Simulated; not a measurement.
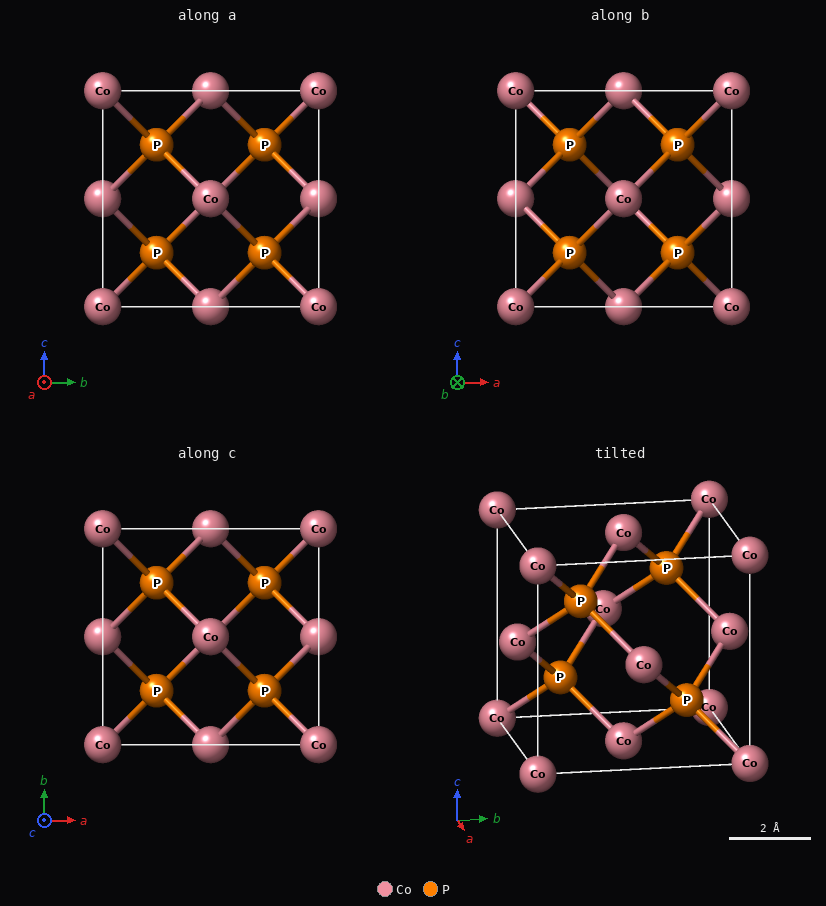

This ball-and-stick model is shown along the a axis, along the b axis, along the c axis and slightly off an axis. Lines trace the edges of the conventional unit cell.

Lattice parameters: a = 5.3968 Å, b = 5.3968 Å, c = 5.3968 Å, α = 90.000°, β = 90.000°, γ = 90.000°.

### Express the structure as a CIF with its space group and independent sites.

```cif
data_structure
_symmetry_space_group_name_H-M 'F -4 3 m'
_symmetry_Int_Tables_number 216
_cell_length_a 5.3968
_cell_length_b 5.3968
_cell_length_c 5.3968
_cell_angle_alpha 90.000
_cell_angle_beta 90.000
_cell_angle_gamma 90.000
_cell_volume 157.18
loop_
_atom_site_label
_atom_site_type_symbol
_atom_site_symmetry_multiplicity
_atom_site_Wyckoff_symbol
_atom_site_fract_x
_atom_site_fract_y
_atom_site_fract_z
_atom_site_occupancy
Co1 Co 4 a 0.0000 0.0000 0.0000 1
P1 P 4 c 0.2500 0.7500 0.7500 1
```

The model is a generated cell, made by putting these elements into a known structure type (the compound may or may not exist in this form); its atoms and cell weren't optimised. It was run through an electronic-structure code as a DFT input.

At this level of theory the cell isn't at rest (stretched, at -23 GPa), so its distances can differ from those at equilibrium, the more so the softer the solid.

Timing: the run behind this (4 atoms in its input) took 92 s (wall time) on one thread (processor not recorded). The program was a development build.
